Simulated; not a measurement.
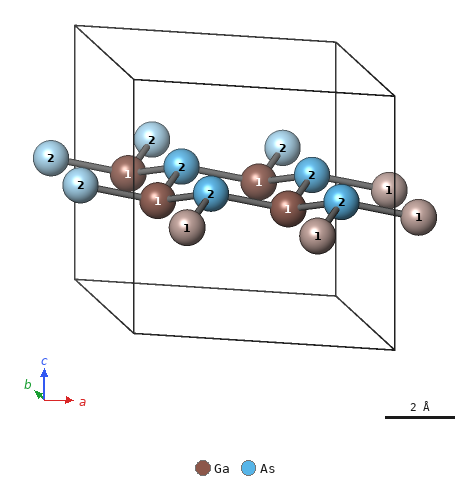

*The starting structure (ball-and-stick view of the 2 × 2 repeat of the cell, with the vacuum cut short, seen slightly off an axis; neighbours outside the cell are drawn fainter; atoms are numbered from 1 in the order of the input). An atom can appear more than once, as a periodic image.*

Near neighbours in the periodic cell (some may lie outside the picture): Ga has 3 As at 2.37 Å; As has 3 Ga at 2.37 Å.

# GaAs: geometry relaxation

The run: geometry relaxation of GaAs (slab, 2 atoms in the cell). Method and program: DFT PBEsol, scalar-relativistic, plane waves, PAW, no spin polarisation.

Figures and captions count atoms from 1; the log counts them from 0 in places.

### Output
```
Engine: dft, aarch64-unknown-linux-gnu
Pseudopotentials: kind: paw
Pseudopotential: Ga, paw, valence charge 13, recommended cutoff 420 eV (normal), Ga.paw
Pseudopotential: As, paw, valence charge 15, recommended cutoff 420 eV (normal), As.paw
Functional definition: PBEsol
  exchange = pbesol_x
  correlation = pbesol_c
Crystal: 2 atoms, lattice volume = 341.955 Å³
Basis set: ecut = 420 eV, 6731 PW (Γ), exchange–correlation on 54×54×360 points (8 copies of the dense FFT grid, shifted against one another)
Bands: 18, of which v1, the nominal top of the filled ones, is band 14 counted from 1 (13 counted from 0)
Symmetry: 6 space group operations
Space group: P3m1 (ITA 156), of the structure as read, at distance tolerance 7.0e-5 Å
k-points: 19 of 144 (time reversal used)
Non-local potential: Ga, projectors of the file, l = 0: 2, l = 1: 2, l = 2: 3, l = 3: 1
Non-local potential: As, projectors of the file, l = 0: 2, l = 1: 2, l = 2: 3, l = 3: 1
PAW form: soft (Blöchl's): semilocal exchange-correlation on the pseudo side does not see the compensation charge
PAW frozen core: Ga, regenerated for the run's functional, and the local potential with it (the file was generated under x = pbe(κ = 0.804, μ = 0.2195149727645171), c = pbe(β = 0.06672455060314922))
PAW frozen core: As, regenerated for the run's functional, and the local potential with it (the file was generated under x = pbe(κ = 0.804, μ = 0.2195149727645171), c = pbe(β = 0.06672455060314922))
PAW one-centre angular grid: Ga, 590 points (default); XC on 64 Gauss nodes
PAW one-centre angular grid: As, 590 points (default); XC on 64 Gauss nodes
Initial density: superposition of atomic densities (neutral atoms: chi_scale 0, normalization atom), corrected by the library's trained network
Initial wavefunctions: pseudopotential atomic-orbital guess
Functional: x = pbesol(κ = 0.804, μ = 0.12345679012345678), c = pbesol(β = 0.046)
SCF iter   1: F=—  HF=-8555.887087 eV  |F-HF|=—  |Δ(HF+E_count)|=         —  Δρ=1.55e-3  dr2=1.16e-2  ethr=1.77e-3  ⟨swp⟩=9.7  Hψ=2216  notcnv=0
preconditioner: auto → none  [insulator: Δε(μ)=1.249 eV  Ē_g=14.431 eV  σ=0.020 eV  W_gap=1.00  n_scr=14 (ndim 8)  ℏωp=8.5 eV  f_vac=0.808  D(μ)=0.00/eV (n_scr^D=0)  ε∞_Penn≈1.3]
SCF iter   2: F=—  HF=-8555.884664 eV  |F-HF|=—  |Δ(HF+E_count)|=   2.42e-3  Δρ=6.97e-4  dr2=4.47e-3  ethr=4.13e-5  ⟨swp⟩=5.3  Hψ=1100  notcnv=0
SCF iter   3: F=—  HF=-8555.885611 eV  |F-HF|=—  |Δ(HF+E_count)|=   9.47e-4  Δρ=5.07e-4  dr2=5.50e-3  ethr=1.60e-5  ⟨swp⟩=4.5  Hψ=722  notcnv=0
SCF iter   4: F=—  HF=-8555.884904 eV  |F-HF|=—  |Δ(HF+E_count)|=   7.07e-4  Δρ=1.64e-4  dr2=8.14e-5  ethr=1.60e-5  ⟨swp⟩=3.4  Hψ=529  notcnv=0
SCF iter   5: F=—  HF=-8555.885066 eV  |F-HF|=—  |Δ(HF+E_count)|=   1.62e-4  Δρ=5.18e-5  dr2=6.59e-6  ethr=2.91e-7  ⟨swp⟩=3.6  Hψ=752  notcnv=0
SCF iter   6: F=—  HF=-8555.885091 eV  |F-HF|=—  |Δ(HF+E_count)|=   2.45e-5  Δρ=1.32e-5  dr2=4.58e-7  ethr=2.36e-8  ⟨swp⟩=3.8  Hψ=842  notcnv=0
iter 7 did not close the SCF: its close was put off until two iterations running show no level that it waits for move by more than its bar (scf_convergence_deferred on its scf_iter line)
SCF iter   7: F=-8555.885093 eV  HF=-8555.885093 eV  |F-HF|=7.27e-8  |Δ(HF+E_count)|=   1.93e-6  Δρ=3.15e-6  dr2=2.19e-8  ethr=3.57e-10  ⟨swp⟩=19.9  Hψ=3218  notcnv=0
iter 8 did not close the SCF: its close was put off until two iterations running show no level that it waits for move by more than its bar (scf_convergence_deferred on its scf_iter line)
SCF iter   8: F=-8555.885093 eV  HF=-8555.885093 eV  |F-HF|=2.11e-8  |Δ(HF+E_count)|=   5.64e-8  Δρ=7.62e-7  dr2=1.31e-9  ethr=7.83e-11  ⟨swp⟩=9.8  Hψ=2391  notcnv=0
SCF iter   9: F=-8555.885093 eV  HF=-8555.885093 eV  |F-HF|=1.31e-9  |Δ(HF+E_count)|=   2.03e-8  Δρ=1.09e-7  dr2=2.77e-11  ethr=4.68e-12  ⟨swp⟩=8.8  Hψ=2278  notcnv=0
SCF 1 converged in 9 iterations: F = -8555.885093 eV  dr2 = 2.77e-11
  greatest PAW one-centre occupation: 0.999 electrons in one spin orbital (limit 2), on the As atom at site 1 (counted from 0), in its partial waves of l = 2
relax step   1: F+E_penalty+E_count = -8555.88509277 eV  Δ(F+E_penalty+E_count) = +0.000e0 eV  max|allowed force component| = 3.863e-4 eV/Å  Δτ_max = 0.0000 Å  P = +0.006 N/m  Ω = 341.955 Å³  fix = [c, alpha, beta]  reactions: c +0.000 N/m  (9 SCF iters, dr2 threshold 1.00e-7 eV, accepted)
Initial density: handed on by an earlier stage of this run
Initial wavefunctions: pseudopotential atomic-orbital guess (no wavefunctions were taken with the density)
iter 1 solved again at ethr=3.97e-7 eV; its pass at ethr=3.10e-3 eV (dr2=1.11e-4 eV) is discarded
SCF iter   1: F=—  HF=-8555.885090 eV  |F-HF|=—  |Δ(HF+E_count)|=         —  Δρ=1.42e-6  dr2=8.17e-9  ethr=3.97e-7  ⟨swp⟩=5.1  Hψ=3460  notcnv=0
eigensolver tolerance schedule: the retry pair's looser diagonalisation over-reported the residual by 13605.72 of it (diagonalisation noise at an unbounded share of the residual, at the tolerance the schedule requests for it); recorded, not acted on — ethr = c·dr2/N_el stays at c = 1.0e-1
preconditioner: auto → none  [insulator: Δε(μ)=1.274 eV  Ē_g=14.532 eV  σ=0.020 eV  W_gap=1.00  n_scr=14 (ndim 8)  ℏωp=8.5 eV  f_vac=0.808  D(μ)=0.00/eV (n_scr^D=0)  ε∞_Penn≈1.3]
SCF iter   2: F=—  HF=-8555.885093 eV  |F-HF|=—  |Δ(HF+E_count)|=   2.63e-6  Δρ=1.23e-6  dr2=1.79e-8  ethr=2.92e-11  ⟨swp⟩=5.2  Hψ=1066  notcnv=0
SCF iter   3: F=—  HF=-8555.885093 eV  |F-HF|=—  |Δ(HF+E_count)|=   3.69e-9  Δρ=6.30e-7  dr2=1.50e-9  ethr=2.92e-11  ⟨swp⟩=2.4  Hψ=493  notcnv=0
SCF iter   4: F=—  HF=-8555.885093 eV  |F-HF|=—  |Δ(HF+E_count)|=  2.66e-10  Δρ=4.88e-7  dr2=1.06e-9  ethr=5.35e-12  ⟨swp⟩=2.5  Hψ=507  notcnv=0
SCF iter   5: F=—  HF=-8555.885093 eV  |F-HF|=—  |Δ(HF+E_count)|=  9.64e-11  Δρ=3.11e-7  dr2=3.76e-10  ethr=3.80e-12  ⟨swp⟩=1.5  Hψ=383  notcnv=0
SCF iter   6: F=—  HF=-8555.885093 eV  |F-HF|=—  |Δ(HF+E_count)|=  6.00e-11  Δρ=1.35e-7  dr2=7.43e-11  ethr=1.34e-12  ⟨swp⟩=2.3  Hψ=513  notcnv=0
SCF iter   7: F=—  HF=-8555.885093 eV  |F-HF|=—  |Δ(HF+E_count)|=    0.00e0  Δρ=8.74e-8  dr2=3.34e-11  ethr=1.00e-12  ⟨swp⟩=1.5  Hψ=353  notcnv=0
SCF iter   8: F=—  HF=-8555.885093 eV  |F-HF|=—  |Δ(HF+E_count)|=  5.46e-12  Δρ=4.42e-8  dr2=8.23e-12  ethr=1.00e-12  ⟨swp⟩=1.6  Hψ=386  notcnv=0
SCF iter   9: F=-8555.885093 eV  HF=-8555.885093 eV  |F-HF|=3.64e-11  |Δ(HF+E_count)|=  1.27e-11  Δρ=2.24e-8  dr2=2.04e-12  ethr=1.00e-12  ⟨swp⟩=7.7  Hψ=2122  notcnv=0
SCF 2 converged in 9 iterations: F = -8555.885093 eV  dr2 = 2.04e-12
relax step   2: F+E_penalty+E_count = -8555.88509277 eV  Δ(F+E_penalty+E_count) = -5.821e-11 eV  max|allowed force component| = 3.854e-4 eV/Å  Δτ_max = 0.0000 Å  P = +0.006 N/m  Ω = 341.955 Å³  fix = [c, alpha, beta]  reactions: c +0.000 N/m  stress off target by 6.50e-3 N/m on what of the cell is left free  SCF on the basis re-selected at this cell (its energy is not comparable with the rows above)  (9 SCF iters)
```

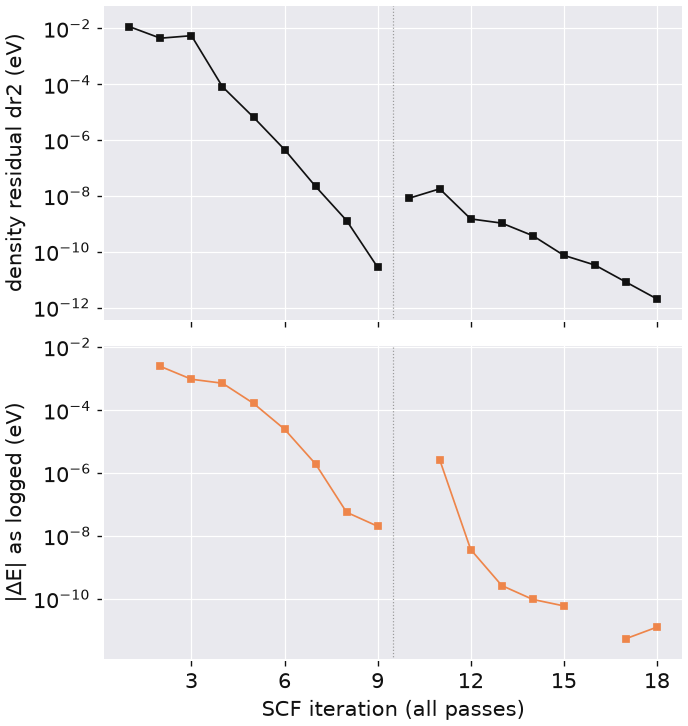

*Convergence of the self-consistent field: density residual dr2 and size of the energy change against the SCF iteration. The dotted lines part the SCF passes of the relaxation: geometry steps, rejected trials and re-solves on a re-selected basis.*

The passes take 9 and 9 iterations.

```
basis re-selected at this cell: Δ(F+E_penalty+E_count) = -5.821e-11 eV, ΔP = +0.000 N/m vs the last step (what re-selecting the basis moved, of the pressure what is left beyond the Pulay correction that the steps carried, after the strain that the cell walked since its last selection, with what the two solves' SCF thresholds leave and, on support functions, any second-order correction that the steps lacked; it is no measure of the basis error at this ecutwfc). This SCF's stress stands 6.50e-3 N/m from its target on what of the cell is left free (relax.cell.stress_2d_tol is 2.00e-2 N/m) and its largest allowed force component is 3.85e-4 eV/Å (relax.f_tol is 5.00e-3 eV/Å): within both
WARN: The input density's exchange-correlation potential varies sharply where the density is thin. Do not read a vacuum level from v_tot or v_xc, or from such a field of the output density. On a cell that repeats whose density bears no net charge and no dipole along the vacuum's axis use v_es (v_loc + v_h of the components); under efield.dipole_correction with no amplitude use v_es + v_field, which holds any external_charges[].barrier, or the levels of the report's work_function block, which leave it out; under a non-zero efield.amplitude the vacuum is tilted and has no level; on a cell that repeats and bears such a dipole with no correction it is tilted too, and efield.dipole_correction with no amplitude gives each side of its ramp a level where efield: is served; in a cell that repeats whose density bears a net charge (total_charge, or a fill off its count) it is curved and has none; of a slab under crystal.periodic whose density bears no net charge use v_es, which has a level on each side, short of where the two are joined; of another it falls or rises all the way out and has none; of a slab beside external_charges read slab_vacuum_level instead, which it has where they leave it neutral. The grid or the basis barely resolves most such structure, and the values can differ between equally converged runs; as a rule a tighter scf.convergence.dr2_threshold does not remove it. Where the density itself ripples (under the LDA too) a higher basis.ecutwfc lessens it. The files hold the spikes' plane waves up to the density's cutoff. Files: v_tot and the like, and their columns of v_z.tsv (output.write_potential); v_xc and the like, and their columns of v_comp_z.tsv (output.write_potential_components); where files of the output density stand in their place, no point of their own thin density is over the threshold below, and this is of outcome.potential() and, of a run that writes arrays (npy), the arrays of these names. Measured: with its Gaussian average of σ = 0.25 Å subtracted twice, the exchange-correlation potential is over 0.1 eV at 1 of the grid points where the equally averaged density (valence and model cores) is under 1e-3 e/Å³, and 0.114 eV at the most among them, at an averaged density of 6.3e-10 e/Å³. See output.write_potential in the manual, Limitations
SCF converged after 9 iterations
Free energy (F): -8555.885093 eV
Harris-Foulkes:  -8555.885093 eV  (|F-HF|=3.64e-11)
Internal energy: -8555.885093 eV  (E = F + TS)
E sigma→0 (E₀):  -8555.885093 eV
Fermi energy:    -4.620415 eV
--- Per-component energies (eV) ---
  E_band       = -671.496943
  E_kinetic    = 217.799276
  E_local      = -32373.018772  (includes V_loc(G=0)·N_el)
  E_nonlocal   = -243.423705
  E_hartree    = 16020.342828
  E_xc         = -146.209691
  E_vxc        = -135.872716  (∫ρ·V_xc dr)
  E_paw        = -3741.028561  (= ΣΔE_a)
  E_vpaw       = -177.666531  (= ΣTr[D̂ρ^β])
  E_aug_tail   = -0.000113  (compensation charges beyond the density's cutoff)
  E_ewald      = 11707.824237
  E_core_change = 1.829407  (= ΣΔE_core)
  E_smearing   = -0.000000  (= −TS)
  E_closure    = -0.000000  (closes the sum)
  Σ components = -8555.885093   (vs F -8555.885093, Δ=0.00e0)
--- Forces (eV/Å), atoms counted from 1 ---
  atom   1  Ga     0.00000000    -0.00000000     0.00038533
  atom   2  As    -0.00000000     0.00000000    -0.00038554
  max |Σ_I F_I| component: 2.06e-7 eV/Å
--- 2D stress c σ (N/m, compression-positive) ---
        0.006495       0.000000       0.000000
        0.000000       0.006495       0.000000
        0.000000       0.000000       0.000000
  P = ½ c Tr σ = 0.0065 N/m
--- Band table (eV; the first three rows and the last of 19) ---
  k-point 0: bands = ["-39.7944", "-39.7944", "-39.7524", "-39.7524", "-39.7482", "-19.7433", "-19.6374", "-19.6374", "-19.5782", "-19.5782", "-16.5384", "-7.7724", "-5.3716", "-5.3716", "-3.9834", "-1.7372", "-0.1932", "-0.1932"]
  k-point 1: bands = ["-39.7944", "-39.7943", "-39.7524", "-39.7524", "-39.7482", "-19.7410", "-19.6395", "-19.6362", "-19.5790", "-19.5767", "-16.4709", "-7.7890", "-6.1442", "-5.5150", "-3.2606", "-1.6539 (-1.6539°)", "-0.3278", "-0.1031"]
  k-point 2: bands = ["-39.7945", "-39.7941", "-39.7525", "-39.7524", "-39.7480", "-19.7357", "-19.6444", "-19.6334", "-19.5814", "-19.5721", "-16.2725", "-8.1705", "-6.8507", "-5.8559", "-2.6203", "-1.5455 (-1.5456°)", "-0.1845", "0.1608"]
  k-point 18: bands = ["-39.7939", "-39.7938", "-39.7527", "-39.7526", "-39.7472", "-19.7175", "-19.6553", "-19.6307", "-19.5882", "-19.5522", "-14.7528", "-11.3085", "-8.5745", "-5.2577", "-3.4103", "0.2047", "1.4125", "2.1073"]
  ° read free of the cell's end (the report's vacuum.weakly_bound_levels)
--- Relaxed structure (1 steps of the walk, 1 accepted, 1 SCFs on fresh bases) ---
  F+E_penalty+E_count = -8555.88509277 eV   max|allowed force component| = 3.854e-4 eV/Å   (the final SCF, on the basis selected at the relaxed cell)
  cell:  # Å, volume = 341.9554 Å³
    - [3.990449488092374, -3.0098634769909047e-7, 0.0]
    - [-1.9952244833843638, 3.4558307796997783, 0.0]
    - [0.0, 0.0, 24.79677592]
  atoms:
    - { symbol: Ga, position: [0.33333333333333326, 0.6666666666666666, 0.3617280599] }
    - { symbol: As, position: [0.6666666666666665, 0.3333333333333333, 0.3842716628] }
```

### Trajectory as extended XYZ (Å, eV, eV/Å), 2 frames, from step=1 to step=2
```
2
Lattice="3.9904 0.0000 0.0000 -1.9952 3.4558 0.0000 0.0000 0.0000 24.7968" Properties=species:S:1:pos:R:3:forces:R:3 step=1 energy=-8555.88509
Ga    0.0000    2.3039    8.9697    0.0000   0.0000   0.0004
As    1.9952    1.1519    9.5287    0.0000   0.0000  -0.0004
2
Lattice="3.9904 0.0000 0.0000 -1.9952 3.4558 0.0000 0.0000 0.0000 24.7968" Properties=species:S:1:pos:R:3:forces:R:3 step=2 energy=-8555.88509
Ga    0.0000    2.3039    8.9697    0.0000   0.0000   0.0004
As    1.9952    1.1519    9.5287    0.0000   0.0000  -0.0004
```

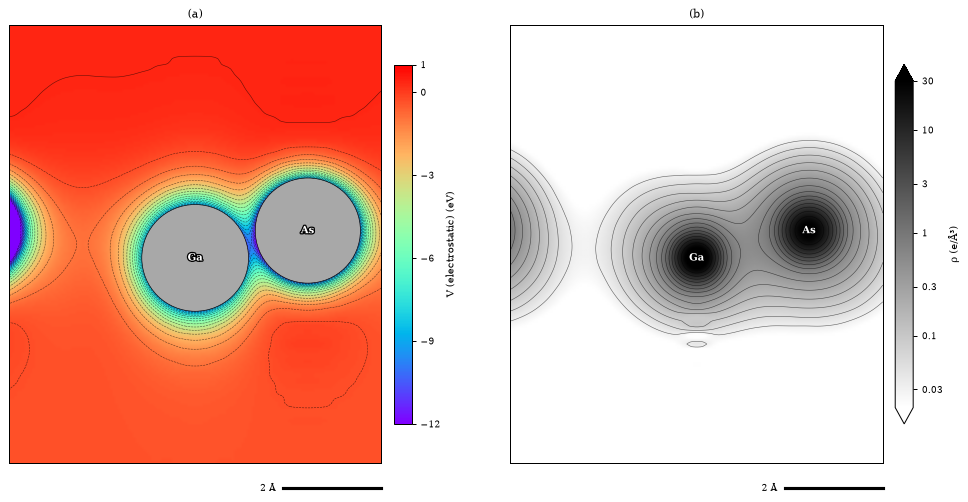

*(a) electrostatic potential (local pseudopotential plus Hartree) felt by an electron; (b) valence electron density on the (110) plane of the calculation cell, a cut from vacuum to vacuum. Grey discs, where drawn, cover atomic cores.*

Ga–As (2.37 Å): ρ is about 0.55 e/Å³ halfway. The density dies away to nearly zero in the vacuum. The plotted fields are those of the smooth pseudo-waves, so they aren't physical inside the PAW spheres.

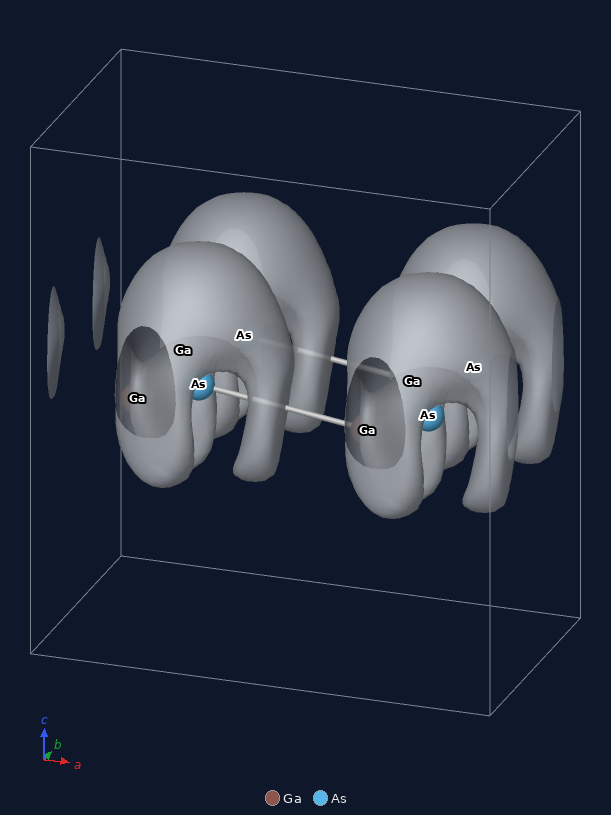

*Isosurface of the ELF at 0.65 (grey), seen at an oblique angle. Only the valence region is drawn (cores and ρ < 0.01 e/Å³ removed). Sticks mark near contacts.*

Along the contacts the grid gives the following. Ga–As (2.37 Å): the ELF is about 0.70 at the midpoint.

This output came from the following input.

### Input file
```yaml
crystal:
  lattice:
    - [3.9904494881, -3.01e-07, 0.0]
    - [-1.9952244834, 3.4558307797, 0.0]
    - [0.0, 0.0, 24.79677592]
  atoms:
    - { symbol: Ga, position: [0.3333333333, 0.6666666667, 0.3617280599] }
    - { symbol: As, position: [0.6666666667, 0.3333333333, 0.3842716628] }
  periodic: [true, true, false]
basis:
  ecutwfc: 420
kpoints:
  mp_grid: { grid: [12, 12, 1] }
hamiltonian:
  xc: pbesol
scf:
  occupations: { method: gaussian, width: 0.02 }
output:
  forces: true
  stress: true
  eigenvalues: true
  write_density: true
  write_potential: true
  elf: true
  volumetric_format: npy
relax:
  adjacent_minimum: "off"
  f_tol: 0.005
  max_steps: 80
  cell: { stress_2d_tol: 0.02 }
```

Run as:
```bash
dft run input.yaml --threads 4 --pin off --max-ram 11264MiB --backend cpu --events-out ev --progress --plain --runs-dir out
```

### Summary

```csv
quantity,value
outcome,converged
electrons treated,28
free energy,−8555.8851 eV
Fermi energy,−4.620 eV
gap on the k-point mesh,1.27 eV
final volume,341.96 Å³
largest force (length of the vector) at the end,under 0.001 eV/Å
hardware,"4 threads of Arm Neoverse V1, 24 GiB of memory available, shared host"
wall time,9.4 s (CPU time 36 s)
peak memory,0.63 GiB
```

The program warns: the exchange-correlation potential is rough where the density is thin.
